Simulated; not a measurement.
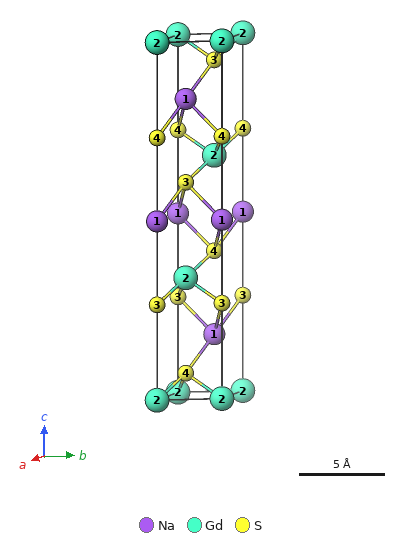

The input geometry (ball-and-stick view of the cell 3 times as large as that of the calculation, set on its symmetry axes, seen slightly off an axis; atoms are numbered from 1 in the order of the input). An atom can appear more than once, as a periodic image.

## Run report: NaGdS2, single-point calculation

The run: single-point calculation of NaGdS2 (R-3m, 4 atoms in the cell). Method and program: DFT PBE, scalar-relativistic, plane waves, PAW, spin-polarised.

The structure was built on a prototype by a generator; it need not be a known phase. Figures and captions count atoms from 1; the log counts them from 0 in places.

Input:
```yaml
crystal:
  lattice:
    - [1.95208531, 1.12703698, 7.08681458]
    - [-1.95208531, 1.12703698, 7.08681458]
    - [0.0, -2.25407396, 7.08681458]
  atoms:
    - { symbol: Na, position: [0.5, 0.5, 0.5] }
    - { symbol: Gd, position: [0.0, 0.0, 0.0], spin: 7.0 }
    - { symbol: S, position: [0.2667, 0.2667, 0.2667] }
    - { symbol: S, position: [0.7333, 0.7333, 0.7333] }
basis:
  ecutwfc: 420
kpoints:
  mp_grid: { grid: [6, 6, 6] }
hamiltonian:
  xc: pbe
scf:
  occupations: { method: gaussian, width: 0.1 }
  lower_state_search: "off"
output:
  forces: true
  stress: true
  eigenvalues: true
  populations: true
  hubbard: { sites: [{ species: Gd, l: f }] }
magnetization:
  spin_polarized: true
```

Hardware: 8 threads of Arm Neoverse V1, 24 GiB of memory available, shared host.

Launched with:
```bash
dft run input.yaml --threads 8 --pin off --max-ram 14336MiB --backend cpu --events-out ev --progress --plain --runs-dir out
```

The program's output:
```
basis.fft_grid_basis auto: the FFT boxes are laid along the combinations [[1, 0, -1], [0, 1, -1], [0, 0, 1]] of the cell's own vectors, 3.904, 3.904 and 7.437 Å long. The dense box has 27×27×50 points. Along the cell's own vectors, as sized, it would have 50×50×50, 3.43 times as many. Of the 12 symmetry operations that the crystal satisfies within crystal.symmetry.tolerance (time reversal apart; of a slab, those that keep its plane) the dense box along the cell's own vectors carries 12, and the one as laid loses 8 of those. basis.fft_grid_basis: typed keeps the cell's own vectors: state it where this run's energies or levels are differenced outside the engine with another run's, or held beside a run that keeps those vectors.
Gd: projections on atomic orbitals take those of the free atom [Kr 4d10] 4f7 5s2 5p6 5d1 6s2, of charge +0.00 (hamiltonian.pseudopotentials.projection_atoms); the dataset's partial waves leave at most 2.5e-4 of an orbital's norm unspanned inside its sphere
Engine: dft, aarch64-unknown-linux-gnu
Pseudopotentials: kind: paw
Pseudopotential: Na, paw, valence charge 9, recommended cutoff 420 eV (normal), Na.paw
Pseudopotential: Gd, paw, valence charge 18, recommended cutoff 420 eV (normal), Gd.paw
Pseudopotential: S, paw, valence charge 6, recommended cutoff 420 eV (normal), S.paw
Functional definition: PBE
  parameter kappa = 0.804
  parameter beta = 0.06672455060314922
  exchange = pbe_x(kappa = kappa, mu = beta*pi^2/3)
  correlation = pbe_c(beta = beta)
Crystal: 4 atoms, lattice volume = 93.549 Å³
Basis set: ecut = 420 eV, 1841 PW (Γ), FFT grids on a1−a3, a2−a3, a3, exchange–correlation on 54×54×100 points (8 copies of the dense FFT grid, shifted against one another)
Bands: 28, of which v1, the nominal top of the filled ones, is band 20 counted from 1 (19 counted from 0)
Symmetry: 12 space group operations
Space group: R-3m (ITA 166), of the structure as read, at distance tolerance 4.5e-5 Å
Magnetic group: BNS 166.97 (UNI 1327), of the structure as read, at distance tolerance 4.5e-5 Å
k-points: 32 of 216
Non-local potential: Na, projectors of the file, l = 0: 3, l = 1: 2, l = 2: 1
Non-local potential: Gd, projectors of the file, l = 0: 3, l = 1: 2, l = 2: 2, l = 3: 3
Non-local potential: S, projectors of the file, l = 0: 2, l = 1: 2, l = 2: 2
PAW form: soft (Blöchl's): semilocal exchange-correlation on the pseudo side does not see the compensation charge
PAW one-centre angular grid: Na, 110 points (default); XC on 64 Gauss nodes
PAW one-centre angular grid: Gd, 590 points (default); XC on 64 Gauss nodes
PAW one-centre angular grid: S, 110 points (default); XC on 64 Gauss nodes
Initial density: superposition of atomic densities (chi_scale 0.1, normalization cell, long waves kept (reshape's long-wave potential 0.03 eV rms))
Starting moments: Σ|m| = 7 μB on 1 of 4 sites
Initial wavefunctions: pseudopotential atomic-orbital guess
Functional: x = pbe(κ = 0.804, μ = 0.2195149727645171), c = pbe(β = 0.06672455060314922)
SCF iter   1: F=—  HF=-12627.540245 eV  |F-HF|=—  |Δ(HF+E_count)|=         —  Δρ=1.51e-1 (↑1.51e-1 ↓1.08e-1)  dr2=9.52e0  dr2_m=1.38e1  M=6.716 μB ∫|m|=6.716 μB  β_m=1.00  ethr=3.10e-3  ⟨swp⟩=5.5  Hψ=8031  notcnv=0
preconditioner: auto → Kerker (q_TF=auto, 2.358 Å⁻¹)  [metal: Δε(μ)=0.087 eV  Ē_g=8.462 eV  σ=0.100 eV  W_gap=0.46  n_scr=22 (ndim 8)  ℏωp=19.6 eV  f_vac=0.000  D(μ)=5.05/eV (n_scr^D=42)]
spin=Collinear: Kerker preconditioning applied to the charge; magnetization (m = ρ↑ − ρ↓) channel mixes plain (no charge-response kernel on spin).
SCF iter   2: F=—  HF=-12626.328511 eV  |F-HF|=—  |Δ(HF+E_count)|=    1.21e0  Δρ=6.77e-2 (↑3.55e-2 ↓6.77e-2)  dr2=1.64e0  dr2_m=2.11e0  M=7.000 μB ∫|m|=7.043 μB  β_m=1.00  ethr=3.10e-3  ⟨swp⟩=3.9  Hψ=4375  notcnv=0  defer=125
preconditioner: auto → Resta (q_TF=auto, 2.358 Å⁻¹)  ε∞=5.8  [insulator: Δε(μ)=1.742 eV  Ē_g=8.898 eV  σ=0.100 eV  W_gap=1.00  n_scr=22 (ndim 8)  ℏωp=19.6 eV  f_vac=0.000  D(μ)=0.00/eV (n_scr^D=0)  ε∞_Penn≈5.8]
spin=Collinear: Resta preconditioning applied to the charge; magnetization (m = ρ↑ − ρ↓) channel mixes plain (no charge-response kernel on spin).
SCF iter   3: F=—  HF=-12626.026747 eV  |F-HF|=—  |Δ(HF+E_count)|=   3.02e-1  Δρ=1.28e-2 (↑1.05e-2 ↓1.28e-2)  dr2=6.89e-1  dr2_m=9.11e-3  M=7.000 μB ∫|m|=7.018 μB  β_m=1.00  ethr=3.10e-3  ⟨swp⟩=3.0  Hψ=3334  notcnv=0  defer=79
SCF iter   4: F=—  HF=-12627.966113 eV  |F-HF|=—  |Δ(HF+E_count)|=    1.94e0  Δρ=4.69e-3 (↑4.69e-3 ↓4.61e-3)  dr2=9.40e-2  dr2_m=2.63e-4  M=7.000 μB ∫|m|=7.004 μB  β_m=0.30  ethr=1.77e-3  ⟨swp⟩=2.6  Hψ=3725  notcnv=0  defer=80
SCF iter   5: F=—  HF=-12628.901328 eV  |F-HF|=—  |Δ(HF+E_count)|=   9.35e-1  Δρ=5.16e-3 (↑2.35e-3 ↓5.16e-3)  dr2=5.21e-2  dr2_m=4.19e-3  M=7.000 μB ∫|m|=7.034 μB  β_m=1.00  ethr=2.41e-4  ⟨swp⟩=3.0  Hψ=3793  notcnv=0  defer=87
SCF iter   6: F=—  HF=-12629.329804 eV  |F-HF|=—  |Δ(HF+E_count)|=   4.28e-1  Δρ=3.20e-3 (↑3.20e-3 ↓2.69e-3)  dr2=3.70e-2  dr2_m=1.74e-4  M=7.000 μB ∫|m|=7.045 μB  β_m=1.00  ethr=1.34e-4  ⟨swp⟩=2.3  Hψ=3430  notcnv=0  defer=100
SCF iter   7: F=—  HF=-12629.551756 eV  |F-HF|=—  |Δ(HF+E_count)|=   2.22e-1  Δρ=5.85e-4 (↑5.72e-4 ↓5.85e-4)  dr2=7.98e-4  dr2_m=5.33e-5  M=7.000 μB ∫|m|=7.034 μB  β_m=0.30  ethr=9.49e-5  ⟨swp⟩=2.3  Hψ=3017  notcnv=0  defer=100
Mixer restart at iter 7: flushing history
spin-set hold released at iteration 7 (site moments contracting): the magnetisation degrees of freedom join the quasi-Newton model from the next iteration; the mixer history was flushed
SCF iter   8: F=—  HF=-12629.667410 eV  |F-HF|=—  |Δ(HF+E_count)|=   1.16e-1  Δρ=4.72e-4 (↑4.40e-4 ↓4.72e-4)  dr2=6.35e-4  dr2_m=6.42e-5  M=7.000 μB ∫|m|=7.035 μB  β_m=0.65  ethr=2.05e-6  ⟨swp⟩=2.1  Hψ=3452  notcnv=0  defer=100
SCF iter   9: F=—  HF=-12629.783581 eV  |F-HF|=—  |Δ(HF+E_count)|=   1.16e-1  Δρ=3.72e-4 (↑1.58e-4 ↓3.72e-4)  dr2=9.08e-5  dr2_m=4.87e-5  M=7.000 μB ∫|m|=7.034 μB  β_m=0.73  ethr=1.63e-6  ⟨swp⟩=2.6  Hψ=3474  notcnv=0  defer=100
SCF iter  10: F=—  HF=-12629.783640 eV  |F-HF|=—  |Δ(HF+E_count)|=   5.89e-5  Δρ=2.86e-4 (↑2.86e-4 ↓1.56e-4)  dr2=1.86e-4  dr2_m=9.05e-6  M=7.000 μB ∫|m|=7.036 μB  β_m=0.62  ethr=2.33e-7  ⟨swp⟩=2.2  Hψ=3242  notcnv=0  defer=101
SCF iter  11: F=—  HF=-12629.783573 eV  |F-HF|=—  |Δ(HF+E_count)|=   6.72e-5  Δρ=1.13e-4 (↑5.29e-5 ↓1.13e-4)  dr2=1.76e-5  dr2_m=4.02e-6  M=7.000 μB ∫|m|=7.034 μB  β_m=0.73  ethr=2.33e-7  ⟨swp⟩=2.0  Hψ=2901  notcnv=0  defer=101
SCF iter  12: F=—  HF=-12629.783583 eV  |F-HF|=—  |Δ(HF+E_count)|=   1.02e-5  Δρ=3.04e-5 (↑1.94e-5 ↓3.04e-5)  dr2=3.97e-6  dr2_m=1.48e-7  M=7.000 μB ∫|m|=7.035 μB  β_m=0.86  ethr=4.52e-8  ⟨swp⟩=2.0  Hψ=2272  notcnv=0  defer=101
SCF iter  13: F=—  HF=-12629.783588 eV  |F-HF|=—  |Δ(HF+E_count)|=   4.30e-6  Δρ=7.38e-6 (↑7.04e-6 ↓7.38e-6)  dr2=3.68e-7  dr2_m=1.71e-10  M=7.000 μB ∫|m|=7.034 μB  β_m=0.87  ethr=1.02e-8  ⟨swp⟩=2.4  Hψ=2593  notcnv=0  defer=101
SCF iter  14: F=-12629.783588 eV  HF=-12629.783588 eV  |F-HF|=8.19e-9  |Δ(HF+E_count)|=   2.58e-7  Δρ=3.94e-6 (↑2.10e-6 ↓3.94e-6)  dr2=3.46e-8  dr2_m=1.85e-9  M=7.000 μB ∫|m|=7.035 μB  ethr=2.56e-10  ⟨swp⟩=11.4  Hψ=8640  notcnv=0
SCF 1 converged in 14 iterations: F = -12629.783588 eV  dr2 = 3.46e-8
  greatest PAW one-centre occupation: 0.999 electrons in one spin orbital (limit 2), on the Na atom at site 0 (counted from 0), in its partial waves of l = 0
```

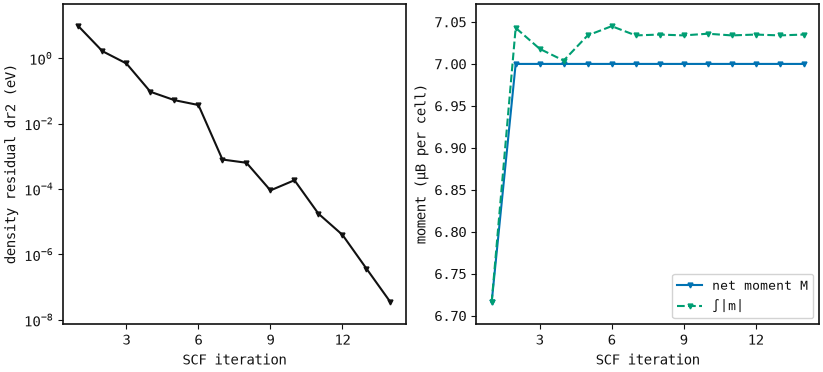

Convergence of the self-consistent field: density residual dr2 and magnetic moment against the SCF iteration. The residual comes down, with one marked jump up, by a factor of about 2, at step 10. The net moment goes from 6.7 to 7.0 μB per cell.

```
SCF converged after 14 iterations
Magnetization: 7.0000 μB (23.0000 up, 16.0000 down)
Absolute magnetization: 7.0345 μB (∫|ρ↑−ρ↓|, with the PAW one-centre terms)
Spin contamination: 0.0097 ħ² per cell (⟨S²⟩ above its minimum at these occupations)
Per-site moments (μB) at R_I (Å): [(0.0003180913878951664, 1.278345950464296), (6.862611167136605, 1.0981923465577843), (-0.0012556478383029456, 1.0981923465577845), (-0.0012556478383022093, 1.0981923465577843)]
Free energy (F): -12629.783588 eV
Harris-Foulkes:  -12629.783588 eV  (|F-HF|=8.19e-9)
Internal energy: -12629.783588 eV  (E = F + TS)
E sigma→0 (E₀):  -12629.783588 eV
Fermi energy:    7.724904 eV
--- Per-component energies (eV) ---
  E_band       = -274.315353
  E_kinetic    = 745.394260
  E_local      = -4269.498372  (includes V_loc(G=0)·N_el)
  E_nonlocal   = 460.039689
  E_hartree    = 1713.696279
  E_xc         = -471.116179
  E_vxc        = -483.936757  (∫ρ·V_xc dr)
  E_paw        = -7913.226149  (= ΣΔE_a)
  E_vpaw       = -153.707868  (= ΣTr[D̂ρ^β])
  E_aug_tail   = -0.000026  (compensation charges beyond the density's cutoff)
  E_ewald      = -2895.073090
  E_smearing   = -0.000000  (= −TS)
  E_closure    = 0.000000  (closes the sum)
  Σ components = -12629.783588   (vs F -12629.783588, Δ=0.00e0)
--- Forces (eV/Å), atoms counted from 1 ---
  atom   1  Na    -0.00000000     0.00000000     0.00000000
  atom   2  Gd    -0.00000000     0.00000000    -0.00000000
  atom   3  S      0.00000000     0.00000000    -1.62548122
  atom   4  S      0.00000000     0.00000000     1.62548122
  max |Σ_I F_I| component: 4.44e-16 eV/Å
--- Stress (GPa, compression-positive) ---
        7.598464       0.000000       0.000000
        0.000000       7.598464       0.000000
        0.000000       0.000000       2.482295
  P = ⅓ Tr σ = 5.8931 GPa (58.931 kbar)
--- Band table (eV; the first three rows and the last of 64) ---
  k-point 0 ↑: bands = ["-44.7290", "-36.8298", "-16.6481", "-16.6481", "-16.6177", "-14.4635", "-14.2140", "-14.2140", "-5.2926", "-4.1565", "2.9450", "3.5160", "3.5374", "3.5374", "3.6798", "3.7150", "3.7150", "3.7710", "4.4233", "4.4233", "6.2148", "6.7500", "6.7500", "9.6429", "9.9230", "9.9230", "10.6676", "12.4035"]
  k-point 1 ↑: bands = ["-44.7288", "-36.8253", "-16.6524", "-16.6491", "-16.6168", "-14.4367", "-14.3226", "-14.2346", "-5.0347", "-4.2476", "3.2175", "3.5094", "3.5475", "3.5586", "3.6821", "3.7064", "3.7191", "3.7674", "4.1543", "4.6040", "5.6237", "6.3705", "6.4227", "9.7413", "10.0710", "10.5659", "11.3455", "11.9247"]
  k-point 2 ↑: bands = ["-44.7285", "-36.8162", "-16.6611", "-16.6512", "-16.6149", "-14.5322", "-14.3779", "-14.2754", "-4.6532", "-4.2642", "3.3140", "3.5104", "3.5939", "3.6450", "3.6781", "3.6892", "3.7092", "3.8296", "4.2643", "4.5028", "4.7406", "5.9573", "6.0179", "9.2978", "11.0413", "11.5611", "11.7147", "13.0252"]
  k-point 31 ↓: bands = ["-44.7290", "-33.8022", "-16.6479", "-16.6479", "-16.6179", "-12.3835", "-12.0151", "-12.0151", "-5.1680", "-4.0854", "3.6347", "4.6109", "4.6109", "4.6829", "6.1754", "6.1754", "8.7342", "8.8911", "8.8911", "9.0136", "9.1064", "9.3348", "9.3348", "10.6170", "10.6170", "11.0497", "11.4543", "12.9164"]
--- Löwdin populations: 4 sites ---
  site symbol       q [e]    m [muB]
     0     Na      8.3091    -0.0001
     1     Gd     17.5748     6.9769
     2      S      6.5141     0.0091
     3      S      6.5141     0.0091
  spilling = 0.002256 (of n_electrons = 39.000000)
--- Occupation matrices: 1 shell (Löwdin-built; ε = 2.00e-2, provisional) ---
  Gd1 f_4F: site group D3d (-3m)
  Gd1 f_4F up     Tr n = 6.9924  λ = 0.998 0.998 0.998 0.999 0.999 0.999 1.000  [7× z3 0.14 (T1u 0.43) Eu(0.57)]
  Gd1 f_4F dn     Tr n = 0.1493  λ = 0.000 0.011 0.011 0.014 0.033 0.033 0.047  [7× z3 0.14 (T1u 0.43) Eu(0.57)]
  Tr n, λ and their labels are of the run-group-symmetrised matrices; stabiliser: 12 of 24 elements of G0×{1,Θ} (closed), max defect 2.0e-15 at τ = 4.2e-3
```

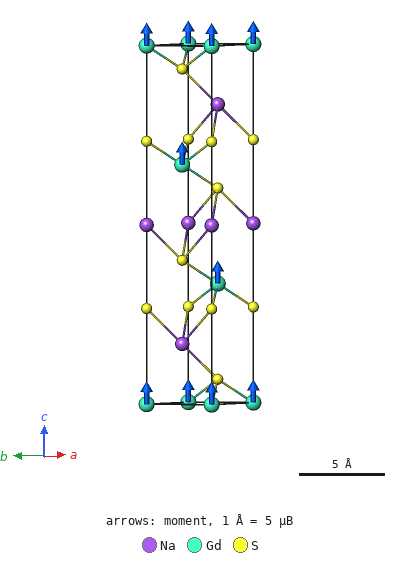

Magnetic moments of the sites as blue arrows (ball-and-stick view of the cell 3 times as large as that of the calculation, set on its symmetry axes, seen at an oblique angle); small moments hardly show. The run is collinear, so the axis drawn is arbitrary. Site moments: Gd2 (6.86 μB). They are counted near the atoms and needn't add up to the moment of the cell. Atoms are counted from 1 in the order of the input.

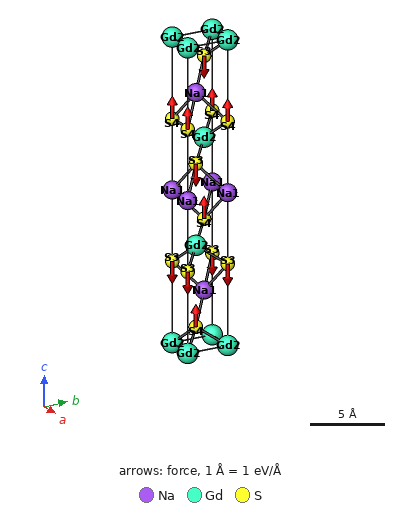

Forces on the atoms as red arrows (ball-and-stick view of the cell 3 times as large as that of the calculation, set on its symmetry axes, seen slightly off an axis; atoms are numbered from 1 in the order of the input). The largest act on S3, S4 (1.63 eV/Å). The geometry is not a stationary point of this energy.

Summary:

| quantity | value |
| --- | --- |
| outcome | converged |
| space group (tolerance 0.01 Å) | R-3m (166) |
| electrons treated | 39 |
| free energy | −12629.7836 eV |
| Fermi energy | 7.725 eV |
| gap on the k-point mesh | 1.96 eV |
| net moment of the cell | 7.00 μB |
| integrated absolute moment | 7.03 μB |
| pressure | 5.89 GPa |
| largest force (length of the vector) | 1.625 eV/Å |
| wall time | 2.7 s (CPU time 16 s) |
| peak memory | 0.56 GiB |

Notes:

The electronic state found may not be the lowest one. Semilocal DFT without U tends to delocalise the f electrons of such compounds and to underestimate the gap.
